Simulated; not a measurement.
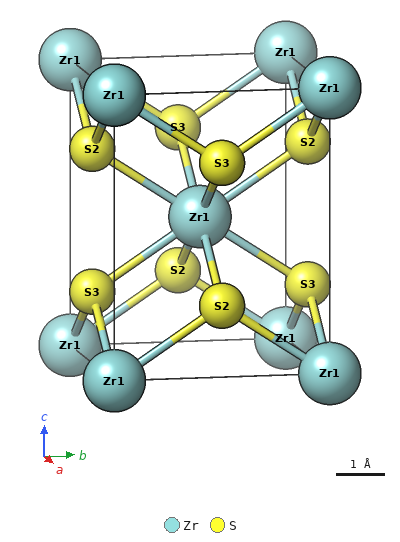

Fig. 1: The input geometry of run A (ball-and-stick view of the cell 2 times as large as that of the calculation, set on its symmetry axes, seen slightly off an axis; atoms are numbered from 1 in the order of the input).

## Two runs on ZrS2

System: ZrS2 (I4/mmm, 3 atoms in the cell).
Method of run A: DFT, r2SCAN, plane waves, PAW, no spin polarisation.

The structure was built on a prototype by a generator. The geometry comes from this level: r2SCAN (a point of a series of strains). Text and figures count atoms from 1; the logs count them from 0 in places.

## Input, run A
```yaml
crystal:
  lattice:
    - [0.0, 3.2951062134, 3.0669507094]
    - [3.2951062134, 0.0, 3.0669507094]
    - [3.2951062134, 3.2951062134, 0.0]
  atoms:
    - { symbol: Zr, position: [0.0, 0.0, 0.0] }
    - { symbol: S, position: [0.25, 0.25, 0.25] }
    - { symbol: S, position: [0.75, 0.75, 0.75] }
kpoints:
  mp_grid: { grid: [8, 8, 8] }
  band_path:
    path:
      - [0.0, 0.0, 0.0]
      - [0.5, 0.0, 0.5]
      - [0.625, 0.25, 0.625]
      - [0.375, 0.375, 0.75]
      - [0.5, 0.5, 0.5]
      - [0.5, 0.25, 0.75]
      - [0.5, 0.05, 0.55]
      - [0.525, 0.05, 0.525]
    npoints: 1
hamiltonian:
  xc: r2scan
scf:
  occupations: { method: fermi_dirac, width: 0.02 }
  n_extra_bands: 4
output:
  forces: true
  stress: true
  eigenvalues: true
```

Hardware: 4 threads of an Arm (aarch64) CPU, shared host.

## Output, shortened to warnings, some set-up lines, iterations and results (run A)
```
Basis set: ecut = 500 eV, 1699 PW (Γ), exchange–correlation on 144×144×144 points (64 copies of the dense FFT grid, shifted against one another)
Symmetry: 16 space group operations
k-points: 59 of 512
Initial density: superposition of atomic densities (neutral atoms: chi_scale 0, normalization atom), corrected by the library's trained network
[...]
SCF iter   1: F=—  HF=-6010.892854 eV  |F-HF|=—  |Δ(HF+E_count)|=         —  Δρ=1.17e-2  dr2=1.89e-1  dr2_τ=2.75e-2  ethr=1.77e-3  ⟨swp⟩=6.1  Hψ=5399  notcnv=0
SCF iter   2: F=—  HF=-6010.931960 eV  |F-HF|=—  |Δ(HF+E_count)|=   3.91e-2  Δρ=1.00e-2  dr2=1.31e-1  dr2_τ=1.89e-2  ethr=7.89e-4  ⟨swp⟩=4.0  Hψ=2503  notcnv=0
SCF iter   3: F=—  HF=-6010.903841 eV  |F-HF|=—  |Δ(HF+E_count)|=   2.81e-2  Δρ=2.71e-3  dr2=2.87e-3  dr2_τ=1.54e-4  ethr=5.44e-4  ⟨swp⟩=2.0  Hψ=1517  notcnv=0
SCF iter   4: F=—  HF=-6010.905144 eV  |F-HF|=—  |Δ(HF+E_count)|=   1.30e-3  Δρ=5.07e-4  dr2=1.40e-4  dr2_τ=1.24e-5  ethr=1.19e-5  ⟨swp⟩=2.2  Hψ=1583  notcnv=0
SCF iter   5: F=—  HF=-6010.905175 eV  |F-HF|=—  |Δ(HF+E_count)|=   3.08e-5  Δρ=7.33e-5  dr2=1.42e-6  dr2_τ=8.90e-8  ethr=5.85e-7  ⟨swp⟩=2.4  Hψ=1521  notcnv=0
SCF iter   6: F=—  HF=-6010.905175 eV  |F-HF|=—  |Δ(HF+E_count)|=   4.52e-7  Δρ=1.01e-5  dr2=4.20e-8  dr2_τ=2.69e-9  ethr=4.17e-10  ⟨swp⟩=6.4  Hψ=4913  notcnv=0
SCF iter   7: F=-6010.905175 eV  HF=-6010.905175 eV  |F-HF|=3.43e-9  |Δ(HF+E_count)|=   2.43e-8  Δρ=3.17e-6  dr2=7.75e-9  dr2_τ=2.03e-10  ethr=1.75e-10  ⟨swp⟩=2.0  Hψ=3520  …
SCF 1 converged in 7 iterations: F = -6010.905175 eV  dr2 = 7.75e-9
NSCF: frozen V_eff on 8 k-points
SCF converged after 7 iterations
Free energy (F): -6010.905175 eV
Harris-Foulkes:  -6010.905175 eV  (|F-HF|=3.43e-9)
Internal energy: -6010.904993 eV  (E = F + TS)
E sigma→0 (E₀):  -6010.905084 eV
Entropy (-TS):   -0.000183 eV (-0.061 meV/atom)
Fermi energy:    9.025656 eV
--- Per-component energies (eV) ---
  E_band       = -166.403222
  E_kinetic    = 539.726185
  E_local      = -1030.884423  (includes V_loc(G=0)·N_el)
  E_nonlocal   = 133.733565
  E_hartree    = 328.926393
  E_xc         = -338.382048
  E_vxc        = -398.316159  (∫ρ·V_xc dr)
  E_paw        = -4188.685874  (= ΣΔE_a)
  E_vpaw       = -89.434933  (= ΣTr[D̂ρ^β])
  E_aug_tail   = 0.000012  (compensation charges beyond the density's cutoff)
  E_vtau       = 20.920770  (kinetic-family band-sum trace: ∫τ·v_τ [+ j·A + Jᵃ·Aᵃ] dr)
  E_ewald      = -1454.954528
  E_core_change = -0.384275  (= ΣΔE_core)
  E_smearing   = -0.000183  (= −TS)
  E_closure    = -0.000000  (closes the sum)
  Σ components = -6010.905175   (vs F -6010.905175, Δ=0.00e0)
--- Forces (eV/Å), atoms counted from 1 ---
  atom   1  Zr    -0.00000000    -0.00000000     0.00000000
  atom   2  S      0.00000000     0.00000000     0.00000000
  atom   3  S      0.00000000     0.00000000     0.00000000
  max |Σ_I F_I| component: 5.55e-17 eV/Å
--- Stress (GPa, compression-positive) ---
      -11.819081       0.000000       0.000000
        0.000000     -11.819081       0.000000
        0.000000       0.000000      -0.044658
  P = ⅓ Tr σ = -7.8943 GPa (-78.943 kbar)
```

Run B used a changed input.

## The two runs side by side

| quantity | run A | run B |
| --- | --- | --- |
| outcome | converged | converged |
| free energy per atom (eV) | −2003.6351 | −1997.1937 |
| gap on the mesh (eV) | 0.00 | 0.00 |
| pressure (GPa) | −7.89 | −7.14 |
| largest force (eV/Å) | 0.000 | 0.000 |
| SCF iterations | 7 | 6 |
| irreducible k-points | 59 | 59 |
| plane waves at Γ | 1699 | 1315 |
| wall time (shared host) | 2.9 s | 1.1 s |

Which change of the input explains these differences?

The change (lines with − go, lines with + come):
```diff
-  xc: r2scan
+  xc: pbe
```

The total energies belong to different methods, so their difference says nothing on which is more stable or more accurate. The pressure goes from −7.89 to −7.14 GPa. The functional changes from r2SCAN to PBE. The SCF takes 6 iterations against 7. The default cutoff goes from 500 to 420 eV with the change. The plane waves at Γ go from 1699 to 1315.

## Output, shortened to warnings, some set-up lines, iterations and results (run B)
```
Basis set: ecut = 420 eV, 1315 PW (Γ), exchange–correlation on 64×64×64 points (8 copies of the dense FFT grid, shifted against one another)
Symmetry: 16 space group operations
k-points: 59 of 512
Initial density: superposition of atomic densities (neutral atoms: chi_scale 0, normalization atom), corrected by the library's trained network
[...]
SCF iter   1: F=—  HF=-5991.582693 eV  |F-HF|=—  |Δ(HF+E_count)|=         —  Δρ=4.48e-3  dr2=1.74e-2  ethr=1.77e-3  ⟨swp⟩=6.2  Hψ=5191  notcnv=0
SCF iter   2: F=—  HF=-5991.583598 eV  |F-HF|=—  |Δ(HF+E_count)|=   9.04e-4  Δρ=3.82e-3  dr2=1.85e-2  ethr=7.25e-5  ⟨swp⟩=3.4  Hψ=2216  notcnv=0
SCF iter   3: F=—  HF=-5991.580538 eV  |F-HF|=—  |Δ(HF+E_count)|=   3.06e-3  Δρ=1.30e-3  dr2=8.64e-4  ethr=7.25e-5  ⟨swp⟩=2.0  Hψ=1519  notcnv=0
SCF iter   4: F=—  HF=-5991.581129 eV  |F-HF|=—  |Δ(HF+E_count)|=   5.91e-4  Δρ=2.42e-4  dr2=1.85e-5  ethr=3.60e-6  ⟨swp⟩=2.0  Hψ=1483  notcnv=0
SCF iter   5: F=—  HF=-5991.581172 eV  |F-HF|=—  |Δ(HF+E_count)|=   4.37e-5  Δρ=2.77e-5  dr2=3.27e-7  ethr=7.69e-8  ⟨swp⟩=2.1  Hψ=1482  notcnv=0
SCF iter   6: F=-5991.581174 eV  HF=-5991.581174 eV  |F-HF|=1.09e-7  |Δ(HF+E_count)|=   1.79e-6  Δρ=5.81e-6  dr2=1.58e-8  ethr=4.17e-10  ⟨swp⟩=6.1  Hψ=4478  notcnv=0
SCF 1 converged in 6 iterations: F = -5991.581174 eV  dr2 = 1.58e-8
NSCF: frozen V_eff on 8 k-points
SCF converged after 6 iterations
Free energy (F): -5991.581174 eV
Harris-Foulkes:  -5991.581174 eV  (|F-HF|=1.09e-7)
Internal energy: -5991.580949 eV  (E = F + TS)
E sigma→0 (E₀):  -5991.581062 eV
Entropy (-TS):   -0.000225 eV (-0.075 meV/atom)
Fermi energy:    8.911373 eV
--- Per-component energies (eV) ---
  E_band       = -150.205012
  E_kinetic    = 540.881101
  E_local      = -1035.139051  (includes V_loc(G=0)·N_el)
  E_nonlocal   = 134.832722
  E_hartree    = 331.323717
  E_xc         = -354.978025
  E_vxc        = -364.518543  (∫ρ·V_xc dr)
  E_paw        = -4153.546910  (= ΣΔE_a)
  E_vpaw       = -88.907920  (= ΣTr[D̂ρ^β])
  E_aug_tail   = 0.000025  (compensation charges beyond the density's cutoff)
  E_ewald      = -1454.954528
  E_smearing   = -0.000225  (= −TS)
  E_closure    = 0.000000  (closes the sum)
  Σ components = -5991.581174   (vs F -5991.581174, Δ=0.00e0)
--- Forces (eV/Å), atoms counted from 1 ---
  atom   1  Zr    -0.00000000     0.00000000    -0.00000000
  atom   2  S     -0.00000000     0.00000000     0.00000000
  atom   3  S      0.00000000    -0.00000000     0.00000000
  max |Σ_I F_I| component: 2.78e-17 eV/Å
--- Stress (GPa, compression-positive) ---
      -10.644592       0.000000       0.000000
        0.000000     -10.644592       0.000000
        0.000000       0.000000      -0.123639
  P = ⅓ Tr σ = -7.1376 GPa (-71.376 kbar)
```
